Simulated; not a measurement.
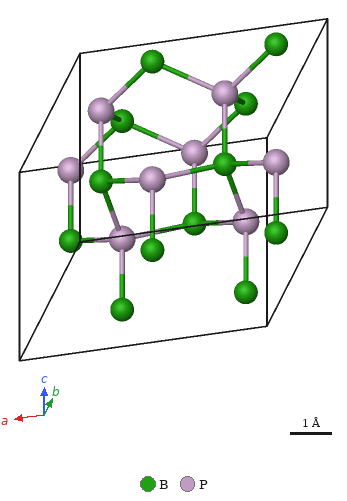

Starting frame of a dynamics run of a 16-atom cell of BP (built on the wurtzite type). The picture is a ball-and-stick view of the simulation cell, seen from a free direction. Bonds to atoms that aren't drawn are left out.

Level of theory: DFT, r2SCAN, plane waves, PAW.

Input file:
```yaml
crystal:
  lattice:
    - [6.3816260704, 0.0, 0.0]
    - [-3.1908130352, 5.5266502944, 0.0]
    - [0.0, 0.0, 5.295371567]
  atoms:
    - { symbol: B, position: [0.1666666667, 0.3333333333, 0.0004301683] }
    - { symbol: B, position: [0.3333333333, 0.1666666667, 0.5004301683] }
    - { symbol: P, position: [0.1666666667, 0.3333333333, 0.3745698317] }
    - { symbol: P, position: [0.3333333333, 0.1666666667, 0.8745698317] }
    - { symbol: B, position: [0.1666666667, 0.8333333333, 0.0004301683] }
    - { symbol: B, position: [0.3333333333, 0.6666666667, 0.5004301683] }
    - { symbol: P, position: [0.1666666667, 0.8333333333, 0.3745698317] }
    - { symbol: P, position: [0.3333333333, 0.6666666667, 0.8745698317] }
    - { symbol: B, position: [0.6666666667, 0.3333333333, 0.0004301683] }
    - { symbol: B, position: [0.8333333333, 0.1666666667, 0.5004301683] }
    - { symbol: P, position: [0.6666666667, 0.3333333333, 0.3745698317] }
    - { symbol: P, position: [0.8333333333, 0.1666666667, 0.8745698317] }
    - { symbol: B, position: [0.6666666667, 0.8333333333, 0.0004301683] }
    - { symbol: B, position: [0.8333333333, 0.6666666667, 0.5004301683] }
    - { symbol: P, position: [0.6666666667, 0.8333333333, 0.3745698317] }
    - { symbol: P, position: [0.8333333333, 0.6666666667, 0.8745698317] }
kpoints:
  mp_grid: { grid: [3, 3, 4] }
hamiltonian:
  xc: r2scan
scf:
  occupations: { method: fermi_dirac, width: 0.052 }
md:
  ensemble: nve
  temperature: 600
  timestep: 2.0
  n_steps: 30
  initial_velocities: maxwell_boltzmann
  seed: 2974
```

Run as
```bash
dft run input.yaml --threads 4 --pin off --max-ram 3686MiB --backend cpu --events-out ev --progress --plain --runs-dir out
```

**What does the trajectory do?**

The mean temperature in the second half is 312 K (standard deviation 91 K). The first frame carries almost no forces, so kinetic energy first flows into potential energy: the temperature drops from 600 to 188 K within 14 fs, and without a thermostat its mean stays below the start. The potential energy in the second half lies on average 35.3 meV per atom above the first frame. In the second half of the run the atoms are, in the root-mean-square, this far from where they began (common drift taken out): B 0.08 Å, P 0.08 Å. The run lasts only 60 fs, too short to tell vibration from diffusion.

Along the run (each row but the first and the last is the mean over the interval that it begins):

```json
{"time (fs)": "0.0", "potential energy (meV/atom)": "0.0", "T (K)": "600"}
{"time (fs)": "6.0", "potential energy (meV/atom)": "33.0", "T (K)": "331"}
{"time (fs)": "12.0", "potential energy (meV/atom)": "49.6", "T (K)": "195"}
{"time (fs)": "18.0", "potential energy (meV/atom)": "46.8", "T (K)": "216"}
{"time (fs)": "24.0", "potential energy (meV/atom)": "51.2", "T (K)": "181"}
{"time (fs)": "30.0", "potential energy (meV/atom)": "51.2", "T (K)": "182"}
{"time (fs)": "36.0", "potential energy (meV/atom)": "31.2", "T (K)": "345"}
{"time (fs)": "42.0", "potential energy (meV/atom)": "19.0", "T (K)": "445"}
{"time (fs)": "48.0", "potential energy (meV/atom)": "32.6", "T (K)": "335"}
{"time (fs)": "54.0", "potential energy (meV/atom)": "41.8", "T (K)": "260"}
{"time (fs)": "60.0", "potential energy (meV/atom)": "37.5", "T (K)": "294"}
```

The paths of the atoms, magnified 3 times:

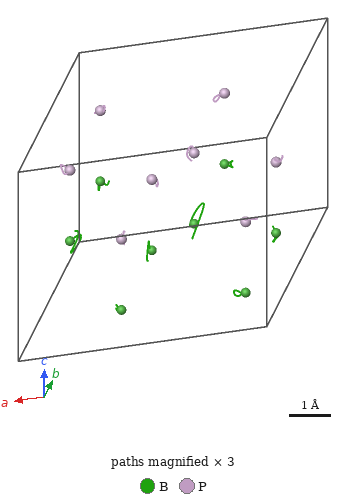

Cost: the r2SCAN dynamics run behind this (16 atoms in its input) took 5.5 min (wall time) on 4 threads of Arm Neoverse N1. The host was shared, and the program was a development build.
